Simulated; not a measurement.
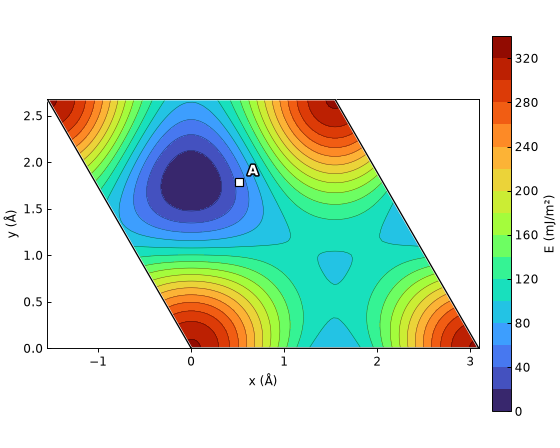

A bilayer of two SiC sheets of the honeycomb type, the upper one turned by 180 degrees about the normal (4 atoms in the cell). The upper layer of a bilayer is slid over the lower one; relaxed at each slide: nothing; the origin of the map has C3 above C1; the distance between the facing planes is held at 3.46 Å. Places are given modulo a cell vector. The map is drawn in real space over the plane of the slide. The grid has 6 × 6 points; 10 points were computed and 26 follow by symmetry. Energies: mJ/m², counted from the lowest grid point. At a held distance the lowest stacking need not be the one that binds best once the distance relaxes. All numbers below come from DFT PBE+D3(BJ), scalar-relativistic, plane waves, PAW. Settings: cutoff 420 eV, k-mesh 9×9×1, gaussian smearing 0.05 eV, no spin polarisation.

In the figure: filled contours, the outline of one cell of the plane, the point A. Between grid points the surface is interpolated.

Question: Which way does the force act at A, and how strong is it?

Answer: A, at (3/6, 4/6) of the cell vectors, is not a stationary point. The computed force is 0.088 eV/Å in the plane, pointing left in the picture (components −0.086 and −0.022 eV/Å, for the cell of 8.28 Å², or 171 mJ/m² for each Å).

The run behind this (4 atoms in its input) took 51 s on one thread of Arm Neoverse V2. Launch command: `dft run input.yaml --threads 1 --pin off --max-ram 3072MiB --backend cpu --events-out ev --progress --plain --runs-dir out`. The host was shared, and the program was a development build.
